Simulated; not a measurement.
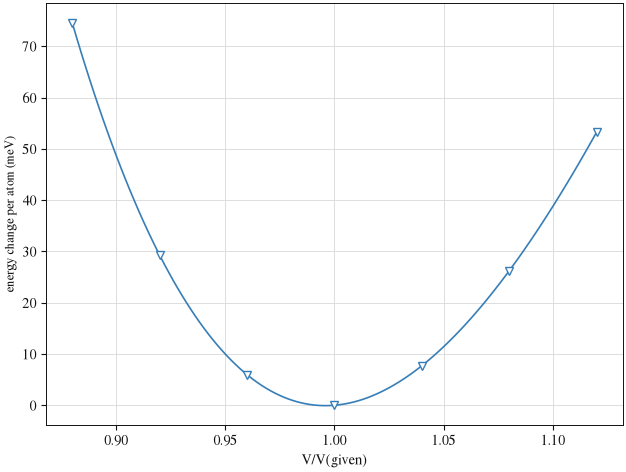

The picture above shows the energy change per atom against V/V(given).

Calculation: plane-wave DFT, scalar-relativistic PAW made under PBE with cores redone for the functional, no dispersion; the given relaxed cell is scaled uniformly, energy at zero smearing counts from the unscaled cell, pressure at the given Fermi-Dirac smearing is positive in compression. Level: RPBE, no spin polarisation.

For which of these solids was it computed?
A. Yb, P6_3/mmc (No. 194), 38.8 Å³/atom
B. Ni, Fd-3m (No. 227), 17.2 Å³/atom
C. Au, P6/mmm (No. 191), 18.9 Å³/atom

B, Ni: energy change per atom from 0.00 meV to 74.61 meV, V0 17.11 Å³/atom, B0 81 GPa. The others give: Au, energy change per atom from 0 meV to 128 meV, V0 18.89 Å³/atom, B0 114 GPa; Yb, energy change per atom from 0.00 meV to 31.05 meV, V0 38.7 Å³/atom, B0 15.6 GPa.

For Ni, limits of the calculation: held non-magnetic: a magnetic state may lie lower.

Cost: 21 timed runs behind this (RPBE equation of state; inputs of 2 to 4 atoms) took 1.9 to 15 s of wall time each (median 5.4 s), on 2 threads of Arm Neoverse N1 (where recorded). Some hosts were shared, and the program was a development build.
